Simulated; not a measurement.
# Run report: Fe₄Pt₁₁, density-of-states calculation (part 1 of 2)

- system: Fe₄Pt₁₁ (15 atoms in the cell)
- method: DFT PBE, scalar-relativistic, plane waves, PAW, spin-polarised

The structure was built on a prototype by a generator; it need not be a known phase. It belongs to a series of runs on one base structure; here: 1 of 12 Pt atoms taken out at random, relaxed. Figures and captions count atoms from 1; the log counts them from 0 in places.

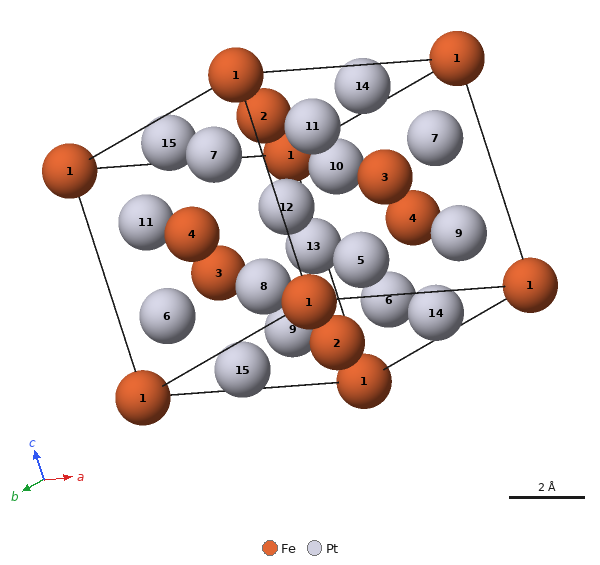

The input geometry (spheres-only view of the cell of the calculation, seen at an oblique angle; atoms are numbered from 1 in the order of the input). An atom can appear more than once, as a periodic image.

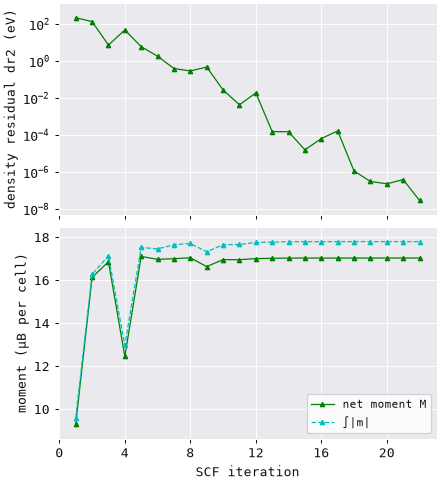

Convergence of the self-consistent field: density residual dr2 and magnetic moment against the SCF iteration. The residual falls unevenly and jumps up by a factor of two or more 4 times on the way down. The net moment goes from 9.3 to 17.0 μB per cell.

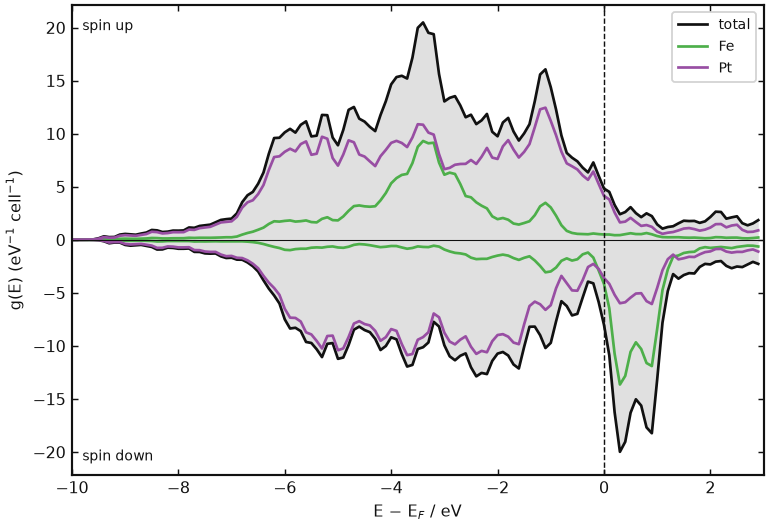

Density of states (projected on Löwdin-orthogonalised atomic shells), with energies from the Fermi level. There are states at the Fermi level: a metal at this level of theory.

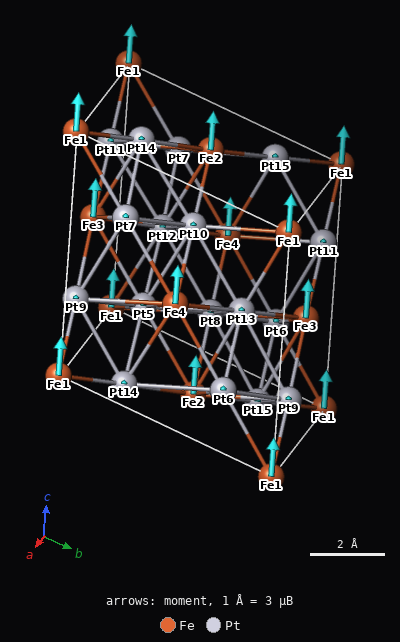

Magnetic moments of the sites as teal arrows (ball-and-stick view of the cell of the calculation, seen slightly off an axis; atoms are numbered from 1 in the order of the input); small moments hardly show. The run is collinear, so the axis drawn is arbitrary. Site moments: Fe2, Fe3 (3.28 μB); Fe1, Fe4 (3.27 μB); Pt6, Pt7 (0.42 μB); Pt8, Pt9, Pt10, Pt11, Pt12, Pt13 and 2 more (0.37 μB); Pt5 (0.35 μB). They are counted near the atoms and needn't add up to the moment of the cell.

The input and output of the run follow.

### Input
```yaml
crystal:
  lattice:
    - [-3.862365, 3.880975, 3.881279]
    - [3.862222, -3.88082, 3.880981]
    - [3.862292, 3.880747, -3.881125]
  atoms:
    - { symbol: Fe, position: [0.9887104285, 0.9925090026, 0.9942023993], spin: 3.61 }
    - { symbol: Fe, position: [0.5017499833, 0.5056033336, 0.9942036458], spin: 3.61 }
    - { symbol: Fe, position: [0.5018074078, 0.992523621, 0.5073633486], spin: 3.61 }
    - { symbol: Fe, position: [0.0149312465, 0.505624287, 0.5072969319], spin: 3.61 }
    - { symbol: Pt, position: [0.5018086774, 0.2491292033, 0.2506836102], spin: 0.37 }
    - { symbol: Pt, position: [0.0017925784, 0.749132462, 0.2507043489], spin: 0.46 }
    - { symbol: Pt, position: [0.001895875, 0.2491285652, 0.7507241892], spin: 0.47 }
    - { symbol: Pt, position: [0.2550581773, 0.5044641339, 0.259277881], spin: 0.4 }
    - { symbol: Pt, position: [0.7485884056, 0.9938534929, 0.2421574646], spin: 0.4 }
    - { symbol: Pt, position: [0.7485660992, 0.50444995, 0.7528321148], spin: 0.4 }
    - { symbol: Pt, position: [0.2550693967, 0.9937896248, 0.7486144318], spin: 0.4 }
    - { symbol: Pt, position: [0.2550585473, 0.2575560076, 0.5059606996], spin: 0.4 }
    - { symbol: Pt, position: [0.7486363416, 0.7512277511, 0.5060292064], spin: 0.4 }
    - { symbol: Pt, position: [0.7486538013, 0.2406217393, 0.9954103046], spin: 0.4 }
    - { symbol: Pt, position: [0.2550236548, 0.7470240455, 0.9953779094], spin: 0.4 }
basis:
  ecutwfc: 420
kpoints:
  mp_grid: { grid: [5, 6, 6] }
hamiltonian:
  xc: pbe
scf:
  occupations: { method: gaussian, width: 0.1 }
  lower_state_search: "off"
  n_extra_bands: 17
output:
  forces: true
  stress: true
  eigenvalues: true
  populations: true
  dos:
    method: { smearing: { sigma: 0.1, scheme: gaussian } }
    projected: true
    de: 0.02
magnetization:
  spin_polarized: true
```

Launched with:
```bash
dft run input.yaml --threads 4 --pin off --max-ram 9216MiB --backend cpu --events-out ev --progress --plain --runs-dir out
```

### Log
```
Warning: the band count 148 (scf.n_extra_bands) hosts the net moment |M| = 18.9400 μB (N_el = 262) but caps the reachable moment at 2·n_bands − N_el = 34.0000 μB, below the 169 bands that the automatic rule leaves for it — a moment growing past the seed, or the majority channel's smearing tail, pins there with fewer empty majority states than that count leaves; raise or omit scf.n_extra_bands unless the cap is intended
scf.n_extra_bands = 17 over 131 filled bands (N_el = 262.0): the run solves 148 bands
Engine: dft, x86_64-unknown-linux-gnu
Pseudopotentials: kind: paw
Pseudopotential: Fe, paw, valence charge 16, recommended cutoff 420 eV (normal), Fe.paw
Pseudopotential: Pt, paw, valence charge 18, recommended cutoff 420 eV (normal), Pt.paw
Functional definition: PBE
  parameter kappa = 0.804
  parameter beta = 0.06672455060314922
  exchange = pbe_x(kappa = kappa, mu = beta*pi^2/3)
  correlation = pbe_c(beta = beta)
Crystal: 15 atoms, lattice volume = 232.695 Å³
Basis set: ecut = 420 eV, 4553 PW (Γ), exchange–correlation on 90×90×90 points (8 copies of the dense FFT grid, shifted against one another)
Bands: 148, of which v1, the nominal top of the filled ones, is band 131 counted from 1 (130 counted from 0)
Symmetry: 1 space group operations
Space group: P1 (ITA 1), of the structure as read, at distance tolerance 6.2e-5 Å
Magnetic group: BNS 1.1 (UNI 1), of the structure as read, at distance tolerance 6.2e-5 Å
k-points: 92 of 180 (time reversal used)
Non-local potential: Fe, projectors of the file, l = 0: 3, l = 1: 2, l = 2: 3, l = 3: 1
Non-local potential: Pt, projectors of the file, l = 0: 3, l = 1: 2, l = 2: 2, l = 3: 1
PAW form: soft (Blöchl's): semilocal exchange-correlation on the pseudo side does not see the compensation charge
PAW one-centre angular grid: Fe, 590 points (default); XC on 64 Gauss nodes
PAW one-centre angular grid: Pt, 590 points (default); XC on 64 Gauss nodes
Initial density: superposition of atomic densities (chi_scale 0.1, normalization cell)
Starting moments: Σ|m| = 18.94 μB on 15 of 15 sites
Initial wavefunctions: pseudopotential atomic-orbital guess
Functional: x = pbe(κ = 0.804, μ = 0.2195149727645171), c = pbe(β = 0.06672455060314922)
SCF iter   1: F=—  HF=-155690.562072 eV  |F-HF|=—  |Δ(HF+E_count)|=         —  Δρ=2.20e-1 (↑7.70e-2 ↓2.20e-1)  dr2=2.27e2  dr2_m=2.16e1  M=9.297 μB ∫|m|=9.595 μB  β_m=0.30  ethr=3.10e-3  ⟨swp⟩=4.4  Hψ=84276  notcnv=0
preconditioner: auto → Kerker (q_TF=auto, 2.783 Å⁻¹)  [metal: Δε(μ)=0.003 eV  Ē_g=4.867 eV  σ=0.100 eV  W_gap=0.01  n_scr=78 (ndim 8)  ℏωp=29.0 eV  f_vac=0.011  D(μ)=17.16/eV (n_scr^D=200)]
spin=Collinear: Kerker preconditioning applied to the charge; magnetization (m = ρ↑ − ρ↓) channel mixes plain (no charge-response kernel on spin).
SCF iter   2: F=—  HF=-155690.063007 eV  |F-HF|=—  |Δ(HF+E_count)|=   4.99e-1  Δρ=1.47e-1 (↑1.11e-1 ↓1.47e-1)  dr2=1.40e2  dr2_m=1.46e0  M=16.131 μB ∫|m|=16.274 μB  β_m=0.30  ethr=3.10e-3  ⟨swp⟩=3.6  Hψ=61814  notcnv=0  defer=750
SCF iter   3: F=—  HF=-155677.585982 eV  |F-HF|=—  |Δ(HF+E_count)|=    1.25e1  Δρ=5.54e-2 (↑1.80e-2 ↓5.54e-2)  dr2=7.53e0  dr2_m=1.24e0  M=16.865 μB ∫|m|=17.138 μB  β_m=0.30  ethr=3.10e-3  ⟨swp⟩=2.8  Hψ=60630  notcnv=0  defer=573
SCF iter   4: F=—  HF=-155678.519089 eV  |F-HF|=—  |Δ(HF+E_count)|=   9.33e-1  Δρ=9.89e-2 (↑3.74e-2 ↓9.89e-2)  dr2=4.92e1  dr2_m=2.39e0  M=12.456 μB ∫|m|=12.978 μB  β_m=0.30  ethr=2.87e-3  ⟨swp⟩=2.3  Hψ=58597  notcnv=0  defer=606
SCF iter   5: F=—  HF=-155676.733364 eV  |F-HF|=—  |Δ(HF+E_count)|=    1.79e0  Δρ=5.93e-2 (↑1.82e-2 ↓5.93e-2)  dr2=6.17e0  dr2_m=2.97e0  M=17.109 μB ∫|m|=17.526 μB  β_m=0.30  ethr=2.87e-3  ⟨swp⟩=2.5  Hψ=38372  notcnv=0  defer=606
SCF iter   6: F=—  HF=-155676.725870 eV  |F-HF|=—  |Δ(HF+E_count)|=   7.49e-3  Δρ=3.57e-2 (↑1.26e-2 ↓3.57e-2)  dr2=1.89e0  dr2_m=1.18e0  M=16.974 μB ∫|m|=17.460 μB  β_m=1.00  ethr=2.35e-3  ⟨swp⟩=1.8  Hψ=36147  notcnv=0  defer=584
SCF iter   7: F=—  HF=-155676.555828 eV  |F-HF|=—  |Δ(HF+E_count)|=   1.70e-1  Δρ=6.27e-3 (↑6.22e-3 ↓6.27e-3)  dr2=4.05e-1  dr2_m=1.10e-2  M=17.005 μB ∫|m|=17.653 μB  β_m=0.30  ethr=7.21e-4  ⟨swp⟩=2.0  Hψ=29105  notcnv=0  defer=608
SCF iter   8: F=—  HF=-155676.687303 eV  |F-HF|=—  |Δ(HF+E_count)|=   1.31e-1  Δρ=5.29e-3 (↑4.74e-3 ↓5.29e-3)  dr2=3.00e-1  dr2_m=7.21e-3  M=17.046 μB ∫|m|=17.714 μB  β_m=0.30  ethr=1.54e-4  ⟨swp⟩=1.0  Hψ=28584  notcnv=0  defer=600
Mixer restart at iter 8: flushing history
spin-set hold released at iteration 8 (site moments contracting): the magnetisation degrees of freedom join the quasi-Newton model from the next iteration; the mixer history was flushed
SCF iter   9: F=—  HF=-155676.765933 eV  |F-HF|=—  |Δ(HF+E_count)|=   7.86e-2  Δρ=1.37e-2 (↑2.47e-3 ↓1.37e-2)  dr2=4.88e-1  dr2_m=9.13e-2  M=16.637 μB ∫|m|=17.326 μB  β_m=0.25  ethr=1.14e-4  ⟨swp⟩=2.0  Hψ=36045  notcnv=0  defer=600
SCF iter  10: F=—  HF=-155676.759956 eV  |F-HF|=—  |Δ(HF+E_count)|=   5.98e-3  Δρ=2.30e-3 (↑2.30e-3 ↓1.99e-3)  dr2=2.85e-2  dr2_m=5.29e-3  M=16.963 μB ∫|m|=17.655 μB  β_m=0.15  ethr=1.14e-4  ⟨swp⟩=2.0  Hψ=33804  notcnv=0  defer=608
SCF iter  11: F=—  HF=-155676.793234 eV  |F-HF|=—  |Δ(HF+E_count)|=   3.33e-2  Δρ=1.62e-3 (↑1.43e-3 ↓1.62e-3)  dr2=4.44e-3  dr2_m=3.36e-3  M=16.956 μB ∫|m|=17.666 μB  β_m=0.40  ethr=1.09e-5  ⟨swp⟩=1.3  Hψ=29601  notcnv=0  defer=608
SCF iter  12: F=—  HF=-155676.821279 eV  |F-HF|=—  |Δ(HF+E_count)|=   2.80e-2  Δρ=2.21e-3 (↑6.09e-4 ↓2.21e-3)  dr2=1.96e-2  dr2_m=1.99e-3  M=17.010 μB ∫|m|=17.760 μB  β_m=0.28  ethr=1.69e-6  ⟨swp⟩=2.0  Hψ=50351  notcnv=0  defer=608
SCF iter  13: F=—  HF=-155676.820630 eV  |F-HF|=—  |Δ(HF+E_count)|=   6.49e-4  Δρ=3.45e-4 (↑3.33e-4 ↓3.45e-4)  dr2=1.59e-4  dr2_m=1.96e-4  M=17.022 μB ∫|m|=17.777 μB  β_m=0.57  ethr=1.69e-6  ⟨swp⟩=1.9  Hψ=32510  notcnv=0  defer=606
SCF iter  14: F=—  HF=-155676.820756 eV  |F-HF|=—  |Δ(HF+E_count)|=   1.26e-4  Δρ=1.84e-4 (↑1.14e-4 ↓1.84e-4)  dr2=1.55e-4  dr2_m=2.54e-5  M=17.033 μB ∫|m|=17.794 μB  β_m=0.66  ethr=6.07e-8  ⟨swp⟩=2.2  Hψ=47199  notcnv=0  defer=606
SCF iter  15: F=—  HF=-155676.820774 eV  |F-HF|=—  |Δ(HF+E_count)|=   1.80e-5  Δρ=6.37e-5 (↑5.44e-5 ↓6.37e-5)  dr2=1.63e-5  dr2_m=4.62e-6  M=17.034 μB ∫|m|=17.797 μB  β_m=0.83  ethr=5.93e-8  ⟨swp⟩=1.2  Hψ=26945  notcnv=0  defer=606
SCF iter  16: F=—  HF=-155676.820264 eV  |F-HF|=—  |Δ(HF+E_count)|=   5.10e-4  Δρ=1.41e-4 (↑2.07e-5 ↓1.41e-4)  dr2=6.66e-5  dr2_m=9.63e-6  M=17.033 μB ∫|m|=17.798 μB  β_m=0.83  ethr=6.21e-9  ⟨swp⟩=2.0  Hψ=39826  notcnv=0  defer=606
SCF iter  17: F=—  HF=-155676.820269 eV  |F-HF|=—  |Δ(HF+E_count)|=   5.22e-6  Δρ=2.04e-4 (↑4.44e-5 ↓2.04e-4)  dr2=1.72e-4  dr2_m=1.43e-5  M=17.034 μB ∫|m|=17.799 μB  β_m=0.50  ethr=6.21e-9  ⟨swp⟩=2.0  Hψ=48858  notcnv=0  defer=606  recentre
SCF iter  18: F=—  HF=-155676.820261 eV  |F-HF|=—  |Δ(HF+E_count)|=   8.14e-6  Δρ=1.96e-5 (↑4.51e-6 ↓1.96e-5)  dr2=1.18e-6  dr2_m=2.13e-7  M=17.035 μB ∫|m|=17.800 μB  β_m=0.71  ethr=6.21e-9  ⟨swp⟩=2.0  Hψ=48466  notcnv=0  defer=606
SCF iter  19: F=—  HF=-155676.820261 eV  |F-HF|=—  |Δ(HF+E_count)|=   3.03e-8  Δρ=7.77e-6 (↑2.79e-6 ↓7.77e-6)  dr2=3.20e-7  dr2_m=1.73e-8  M=17.035 μB ∫|m|=17.800 μB  β_m=0.73  ethr=4.50e-10  ⟨swp⟩=1.0  Hψ=26714  notcnv=0  defer=606
SCF iter  20: F=—  HF=-155676.820261 eV  |F-HF|=—  |Δ(HF+E_count)|=   7.10e-9  Δρ=7.88e-6 (↑1.78e-6 ↓7.88e-6)  dr2=2.39e-7  dr2_m=2.24e-8  M=17.035 μB ∫|m|=17.800 μB  β_m=0.81  ethr=1.22e-10  ⟨swp⟩=2.0  Hψ=30523  notcnv=0  defer=606
SCF iter  21: F=—  HF=-155676.820261 eV  |F-HF|=—  |Δ(HF+E_count)|=   1.29e-8  Δρ=9.99e-6 (↑2.22e-6 ↓9.99e-6)  dr2=4.04e-7  dr2_m=3.51e-8  M=17.035 μB ∫|m|=17.800 μB  β_m=0.61  ethr=9.13e-11  ⟨swp⟩=1.8  Hψ=28004  notcnv=0  defer=606
SCF iter  22: F=-155676.820261 eV  HF=-155676.820261 eV  |F-HF|=2.37e-8  |Δ(HF+E_count)|=   1.83e-8  Δρ=2.59e-6 (↑7.60e-7 ↓2.59e-6)  dr2=3.00e-8  dr2_m=2.23e-9  M=17.035 μB ∫|m|=17.800 μB  ethr=3.82e-11  ⟨swp⟩=7.7  Hψ=91450  notcnv=0
SCF 1 converged in 22 iterations: F = -155676.820261 eV  dr2 = 3.00e-8
  greatest PAW one-centre occupation: 1.003 electrons in one spin orbital (limit 2), on the Fe atom at site 2 (counted from 0), in its partial waves of l = 1
SCF converged after 22 iterations
Magnetization: 17.0352 μB (139.5176 up, 122.4824 down)
Absolute magnetization: 17.8029 μB (∫|ρ↑−ρ↓|, with the PAW one-centre terms)
Spin contamination: 0.4964 ħ² per cell (⟨S²⟩ above its minimum at these occupations)
Per-site moments (μB) at R_I (Å): [(3.274692627681611, 1.1023541463438287), (3.277666518795212, 1.1025455112052476), (3.2776198447284894, 1.102240614525362), (3.274800559250747, 1.1023759176129262), (0.3498944366221229, 1.1339715728952429), (0.4197803910175295, 1.1247076322167924), (0.419878914061769, 1.1247869425075956), (0.36484272066096246, 1.1023584560261792), (0.36477150760929133, 1.1024340136380244), (0.36622230040859305, 1.1023541463438287), (0.3663603513058185, 1.102240614525362), (0.3647861107176757, 1.1026550787534497), (0.366318668435135, 1.102500526437796), (0.3648527348051313, 1.102304240399681), (0.3662889166839712, 1.1023759176129262)]
Free energy (F): -155676.820261 eV
Harris-Foulkes:  -155676.820261 eV  (|F-HF|=2.37e-8)
Internal energy: -155676.755512 eV  (E = F + TS)
E sigma→0 (E₀):  -155676.787887 eV
Entropy (-TS):   -0.064748 eV (-4.317 meV/atom)
Fermi energy:    20.108617 eV
```

The PBE single point behind this (15 atoms in its input) took 7.8 min on 4 threads of Intel Xeon Platinum 8259CL (Skylake/Cascade Lake), with a peak memory of 4.3 GiB. The machine was shared with other jobs. The program was a development build.
